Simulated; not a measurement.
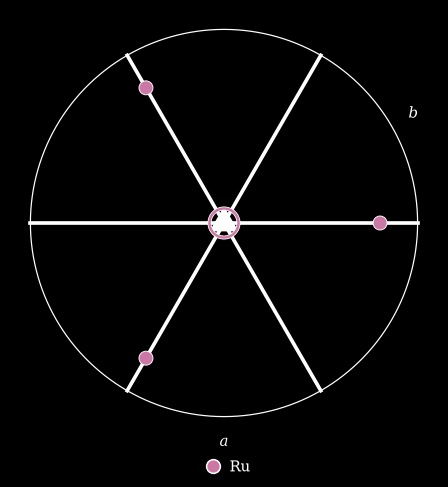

Crystal: Ru, the geometry relaxed with DFT r2SCAN, scalar-relativistic, plane waves, PAW; the starting structure was generated, so it need not be a known form of this composition. Directions from one ruthenium atom at (1/3, 2/3, 0.456) to its bonded neighbours, in stereographic projection down c (filled: above the plane of the page or in it, open: below). Geometry calculated from the standardised cell; symmetry tolerance 0.002 Å.

Neighbours are counted up to 2.59 Å for Ru. The symmetry elements of the site are drawn in: heavy lines are mirror planes (a heavy rim: a mirror in the plane of the page); lens, triangle, square and hexagon are 2-, 3-, 4- and 6-fold axes, a lens in an open square is −4, a triangle in an open hexagon −6; thin dashed diameters join the ends of axes that lie in the page; a small open circle marks inversion.

```
Ru
1.0
     3.98922    0.00000    0.00000
    -1.99461    3.45476    0.00000
     0.00000    0.00000    5.62209
Ru
4
Direct
  0.33333 0.66667 0.45554
  0.66667 0.33333 0.95554
  0.66667 0.33333 0.54446
  0.33333 0.66667 0.04446
```

Question: How many neighbours are there, and at what angles?

Answer: 4: 1 Ru at 2.31 Å, 3 Ru at 2.36 Å. Angles between bonds: 102° (3×), 116° (3×).

Question: What is the site's symmetry in the crystal?

Answer: Point group 3m (C3v), order 6: one threefold axis, three mirror planes. In P6_3/mmc (No. 194) this is Wyckoff position 4f.

Cost: the r2SCAN cell relaxation behind this (4 atoms in its input) took 2.8 min of wall time on one thread (processor not recorded). The program was a development build.
